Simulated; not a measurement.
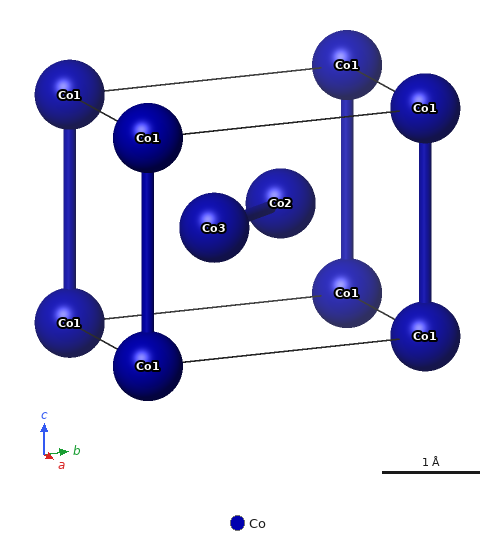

Fig. 1: The input geometry of the first run (ball-and-stick view of the cell of the calculation, seen slightly off an axis; atoms are numbered from 1 in the order of the input).

# Two runs on Co

System: Co (P6/mmm, 3 atoms in the cell).
Method of the first run: DFT, BLYP, plane waves (420 eV) with PAW, scalar-relativistic, no spin polarisation.

Text and figures count atoms from 1; the logs count them from 0 in places.

Input file, the first run:
```yaml
crystal:
  lattice:
    - [3.8565073634, 0.0, 0.0]
    - [-1.9282536817, 3.3398333466, 0.0]
    - [0.0, 0.0, 2.3696738304]
  atoms:
    - { symbol: Co, position: [0.0, 0.0, 0.0] }
    - { symbol: Co, position: [0.3333333333, 0.6666666667, 0.5] }
    - { symbol: Co, position: [0.6666666667, 0.3333333333, 0.5] }
hamiltonian:
  xc: blyp
  pseudopotentials:
    kind: paw
    paw:
      Co: "pseudopotentials/Co.paw"
basis:
  ecutwfc: 420
  fft_grid_basis: typed
kpoints:
  mp_grid: { grid: [10, 10, 14], shift: [0, 0, 0] }
magnetization:
  spin_polarized: false
scf:
  occupations: { method: fermi_dirac, width: 0.1 }
  lower_state_search: "off"
output:
  stress: true
```

Hardware: 2 threads of an Arm (aarch64) CPU, shared host.

Output, shortened to warnings, some set-up lines, iterations and results (the first run):
```
Basis set: ecut = 420 eV, 619 PW (Γ), exchange–correlation on 54×54×32 points (8 copies of the dense FFT grid, shifted against one another)
Symmetry: 24 space group operations
k-points: 112 of 1400
Initial density: superposition of atomic densities (neutral atoms: chi_scale 0, normalization atom), corrected by the library's trained network
[...]
SCF iter   1: F=—  HF=-15401.741339 eV  |F-HF|=—  |Δ(HF+E_count)|=         —  Δρ=4.38e-2  dr2=4.20e-1  ethr=1.77e-3  ⟨swp⟩=4.5  Hψ=11008  notcnv=0
SCF iter   2: F=—  HF=-15401.710624 eV  |F-HF|=—  |Δ(HF+E_count)|=   3.07e-2  Δρ=2.94e-2  dr2=2.32e-1  ethr=8.23e-4  ⟨swp⟩=2.0  Hψ=4714  notcnv=0
SCF iter   3: F=—  HF=-15401.695959 eV  |F-HF|=—  |Δ(HF+E_count)|=   1.47e-2  Δρ=6.47e-3  dr2=1.11e-2  ethr=4.54e-4  ⟨swp⟩=1.0  Hψ=3472  notcnv=0
SCF iter   4: F=—  HF=-15401.696452 eV  |F-HF|=—  |Δ(HF+E_count)|=   4.93e-4  Δρ=3.41e-3  dr2=1.15e-3  ethr=2.17e-5  ⟨swp⟩=1.6  Hψ=3766  notcnv=0
SCF iter   5: F=—  HF=-15401.696276 eV  |F-HF|=—  |Δ(HF+E_count)|=   1.77e-4  Δρ=7.64e-4  dr2=7.45e-5  ethr=2.25e-6  ⟨swp⟩=1.3  Hψ=3542  notcnv=0
SCF iter   6: F=—  HF=-15401.696311 eV  |F-HF|=—  |Δ(HF+E_count)|=   3.55e-5  Δρ=9.66e-5  dr2=1.50e-6  ethr=1.46e-7  ⟨swp⟩=2.1  Hψ=4657  notcnv=0
SCF iter   7: F=-15401.696311 eV  HF=-15401.696311 eV  |F-HF|=1.24e-9  |Δ(HF+E_count)|=   3.59e-7  Δρ=2.76e-5  dr2=6.51e-8  ethr=1.96e-10  ⟨swp⟩=3.7  Hψ=15693  notcnv=0
SCF 1 converged in 7 iterations: F = -15401.696311 eV  dr2 = 6.51e-8
SCF converged after 7 iterations
Free energy (F): -15401.696311 eV
Harris-Foulkes:  -15401.696311 eV  (|F-HF|=1.24e-9)
Internal energy: -15401.412004 eV  (E = F + TS)
E sigma→0 (E₀):  -15401.554158 eV
Entropy (-TS):   -0.284307 eV (-94.769 meV/atom)
Fermi energy:    20.593033 eV
--- Per-component energies (eV) ---
  E_band       = -634.141749
  E_kinetic    = 1371.604260
  E_local      = -8262.387518  (includes V_loc(G=0)·N_el)
  E_nonlocal   = 1361.740430
  E_hartree    = 3488.789822
  E_xc         = -474.637347
  E_vxc        = -610.671029  (∫ρ·V_xc dr)
  E_paw        = -4580.324593  (= ΣΔE_a)
  E_vpaw       = -1471.990649  (= ΣTr[D̂ρ^β])
  E_aug_tail   = 0.000275  (compensation charges beyond the density's cutoff)
  E_ewald      = -8306.218604
  E_core_change = 0.021271  (= ΣΔE_core)
  E_smearing   = -0.284307  (= −TS)
  E_closure    = 0.000000  (closes the sum)
  Σ components = -15401.696311   (vs F -15401.696311, Δ=0.00e0)
--- Stress (GPa, compression-positive) ---
       21.593096      -0.000000       0.000000
       -0.000000      21.593096       0.000000
        0.000000       0.000000      20.300140
  P = ⅓ Tr σ = 21.1621 GPa (211.621 kbar)
```

The input of the second run differs as follows (lines with − go, lines with + come):
```diff
-    - [3.8565073634, 0.0, 0.0]
-    - [-1.9282536817, 3.3398333466, 0.0]
-    - [0.0, 0.0, 2.3696738304]
+    - [3.9116077701, 0.0, 0.0]
+    - [-1.9558038851, 3.3875516985, 0.0]
+    - [0.0, 0.0, 2.403530888]
```

Predict how the results change.

With the same functional and potentials, the second run lies 41.5 meV per atom lower. The pressure goes from 21.16 to 9.36 GPa. The volume per atom goes from 10.17 to 10.62 Å³. The cell is scaled evenly with the atoms at fixed fractional positions, so −ΔP/Δ ln V estimates the bulk modulus midway between the two volumes: about 280 GPa. The SCF takes 8 iterations against 7. The plane waves at Γ go from 619 to 621.

Output, shortened to warnings, some set-up lines, iterations and results (the second run):
```
Basis set: ecut = 420 eV, 621 PW (Γ), exchange–correlation on 54×54×36 points (8 copies of the dense FFT grid, shifted against one another)
Symmetry: 24 space group operations
k-points: 112 of 1400
Initial density: superposition of atomic densities (neutral atoms: chi_scale 0, normalization atom), corrected by the library's trained network
[...]
SCF iter   1: F=—  HF=-15401.864153 eV  |F-HF|=—  |Δ(HF+E_count)|=         —  Δρ=4.01e-2  dr2=3.57e-1  ethr=1.77e-3  ⟨swp⟩=4.4  Hψ=10993  notcnv=0
SCF iter   2: F=—  HF=-15401.834173 eV  |F-HF|=—  |Δ(HF+E_count)|=   3.00e-2  Δρ=2.60e-2  dr2=1.87e-1  ethr=6.99e-4  ⟨swp⟩=2.0  Hψ=4711  notcnv=0
SCF iter   3: F=—  HF=-15401.820509 eV  |F-HF|=—  |Δ(HF+E_count)|=   1.37e-2  Δρ=5.63e-3  dr2=8.54e-3  ethr=3.66e-4  ⟨swp⟩=1.0  Hψ=3472  notcnv=0
SCF iter   4: F=—  HF=-15401.820999 eV  |F-HF|=—  |Δ(HF+E_count)|=   4.91e-4  Δρ=3.52e-3  dr2=1.21e-3  ethr=1.68e-5  ⟨swp⟩=1.7  Hψ=3981  notcnv=0
SCF iter   5: F=—  HF=-15401.820719 eV  |F-HF|=—  |Δ(HF+E_count)|=   2.80e-4  Δρ=6.71e-4  dr2=6.51e-5  ethr=2.37e-6  ⟨swp⟩=1.2  Hψ=3503  notcnv=0
SCF iter   6: F=—  HF=-15401.820781 eV  |F-HF|=—  |Δ(HF+E_count)|=   6.15e-5  Δρ=1.09e-4  dr2=1.73e-6  ethr=1.28e-7  ⟨swp⟩=2.2  Hψ=4826  notcnv=0
SCF iter   7: F=—  HF=-15401.820781 eV  |F-HF|=—  |Δ(HF+E_count)|=   2.54e-7  Δρ=3.45e-5  dr2=1.08e-7  ethr=3.39e-9  ⟨swp⟩=2.1  Hψ=4877  notcnv=0
SCF iter   8: F=-15401.820781 eV  HF=-15401.820781 eV  |F-HF|=8.41e-9  |Δ(HF+E_count)|=   2.43e-8  Δρ=6.46e-6  dr2=3.82e-9  ethr=1.96e-10  ⟨swp⟩=4.0  Hψ=12372  notcnv=0
SCF 1 converged in 8 iterations: F = -15401.820781 eV  dr2 = 3.82e-9
SCF converged after 8 iterations
Free energy (F): -15401.820781 eV
Harris-Foulkes:  -15401.820781 eV  (|F-HF|=8.41e-9)
Internal energy: -15401.520985 eV  (E = F + TS)
E sigma→0 (E₀):  -15401.670883 eV
Entropy (-TS):   -0.299796 eV (-99.932 meV/atom)
Fermi energy:    19.556851 eV
--- Per-component energies (eV) ---
  E_band       = -681.514804
  E_kinetic    = 1367.555744
  E_local      = -8445.540099  (includes V_loc(G=0)·N_el)
  E_nonlocal   = 1361.210013
  E_hartree    = 3557.090612
  E_xc         = -473.308728
  E_vxc        = -608.842794  (∫ρ·V_xc dr)
  E_paw        = -4579.336005  (= ΣΔE_a)
  E_vpaw       = -1470.081933  (= ΣTr[D̂ρ^β])
  E_aug_tail   = 0.000232  (compensation charges beyond the density's cutoff)
  E_ewald      = -8189.214024
  E_core_change = 0.021271  (= ΣΔE_core)
  E_smearing   = -0.299796  (= −TS)
  E_closure    = 0.000000  (closes the sum)
  Σ components = -15401.820781   (vs F -15401.820781, Δ=0.00e0)
--- Stress (GPa, compression-positive) ---
        9.516989      -0.000000       0.000000
       -0.000000       9.516989       0.000000
        0.000000       0.000000       9.044859
  P = ⅓ Tr σ = 9.3596 GPa (93.596 kbar)
```

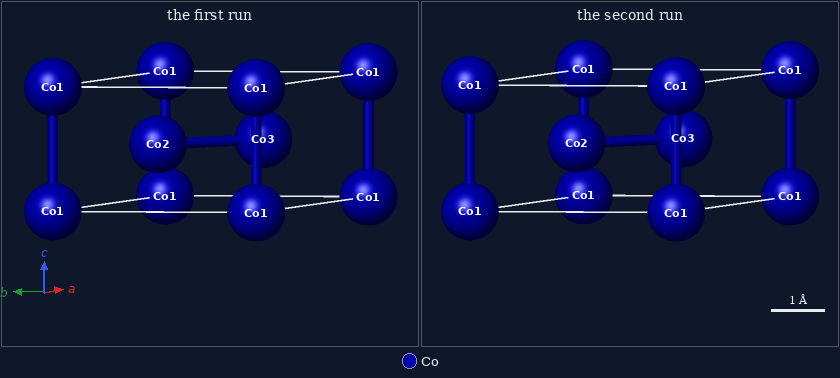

Fig. 2: The two input geometries at one scale (ball-and-stick view of the cell of the calculation, seen at an oblique angle). No atom moves by more than 0.005 Å relative to the cell. Cell: a = b 3.857 → 3.912 Å (+1.4 %), c 2.370 → 2.404 Å (+1.4 %). Volume +4.3 %. Among the contacts that change: Co1–Co1 2.370 → 2.404 Å, Co2–Co3 2.227 → 2.258 Å.

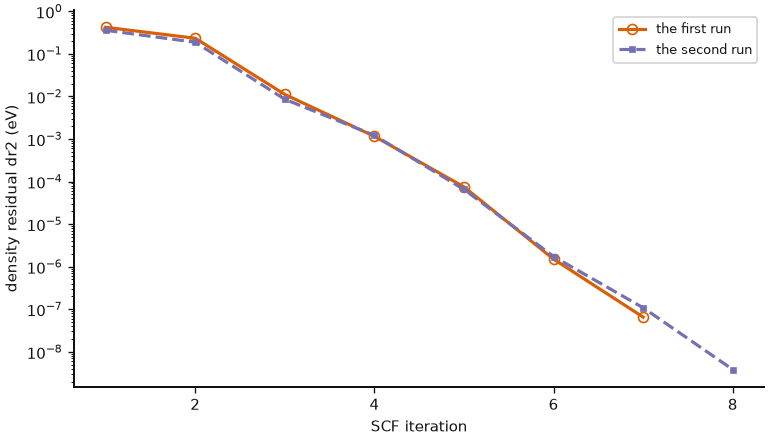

Fig. 3: Convergence of the two runs: density residual dr2 against the SCF iteration. The first run takes 7 iterations in all, and the second run takes 8.

The two runs side by side:

| quantity | the first run | the second run |
| --- | --- | --- |
| outcome | converged | converged |
| free energy per atom (eV) | −5133.8988 | −5133.9403 |
| energy per atom, smearing taken to zero (eV) | −5133.8514 | −5133.8903 |
| pressure (GPa) | 21.16 | 9.36 |
| volume per atom (Å³) | 10.17 | 10.62 |
| SCF iterations | 7 | 8 |
| irreducible k-points | 112 | 112 |
| plane waves at Γ | 619 | 621 |
| wall time (shared host) | 2.1 s | 2.4 s |

For both runs: The run has no spin polarisation, so a magnetic state may lie lower. For the first run: The cell is under a pressure of 21 GPa at this level, so it is not at its volume of zero pressure. For the second run: The cell is under a pressure of 9.4 GPa at this level, so it is not at its volume of zero pressure.
